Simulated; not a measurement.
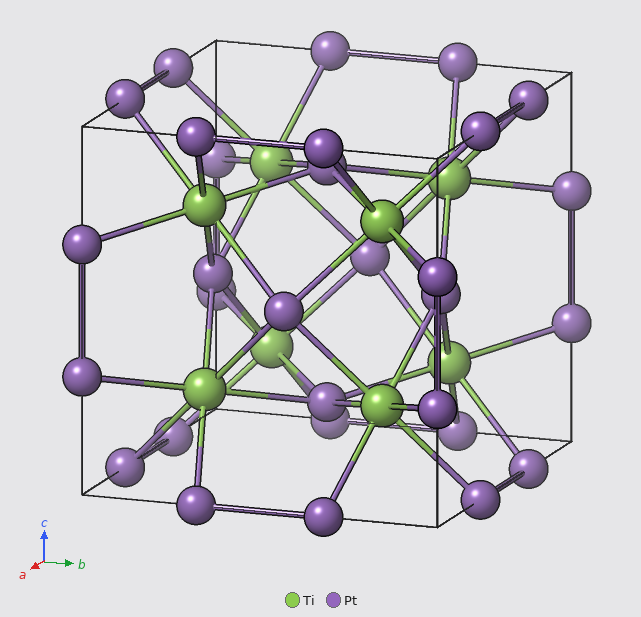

View slightly off an axis, drawn as a ball-and-stick model. The parallelepiped is the conventional unit cell. Cell: a = 7.17 Å, b = 7.17 Å, c = 7.17 Å, α = 90.00°, β = 90.00°, γ = 90.00°.

Starting structure: a random cell made by a generator, so it need not be a real form of the compound. Earlier steps of the study may have refined or changed the cell and positions. It was the input of a calculation with the program.

Question: Give a description of the structure.

Answer: It has the composition Ti$_{2}$Pt$_{3}$. The lattice is body-centred cubic and the space group Im-3m (No. 229). One cell contains 8 Ti, 12 Pt, 20 atoms in all. The neighbours of Ti are six Pt in a distorted octahedral arrangement at about 2.6 Å. The Pt atoms are each bonded to four Ti and one Pt (about 2.6 Å to Ti, 2.6 Å to Pt). The bonds build a three-dimensional framework.

Results below were computed with DFT PBE, scalar-relativistic, plane waves, PAW; the settings were plane waves up to 420 eV, k-points about 0.15 Å⁻¹ apart, Gaussian smearing of 0.1 eV, no spin polarisation.

Question: Metal or not?

Answer: No gap: in this calculation bands cross the Fermi level.

Question: What are the atomic charges by Bader's partition?

Answer: Ti +1.44 e; Pt -0.96 e.

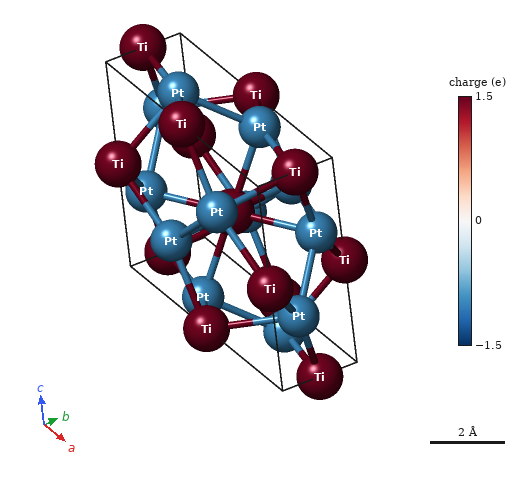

The atoms coloured by those charges. The run's cell of 10 atoms is drawn, so axes and origin can differ from the first picture.

Question: Can this geometry be taken as optimised?

Answer: Yes. All forces vanish to within 0.01 eV/Å. The pressure is 0.0 GPa, close to zero.

Timing: the PBE single point behind this (10 atoms in its input) took 2.1 min on one thread of AMD EPYC 9R45 (Zen 5), with a peak memory of 1.2 GiB. Command: `dft run input.yaml --threads 1 --pin off --max-ram 2560MiB --backend cpu --events-out ev --progress --plain --runs-dir out`. The host was shared, and the program was a development build.
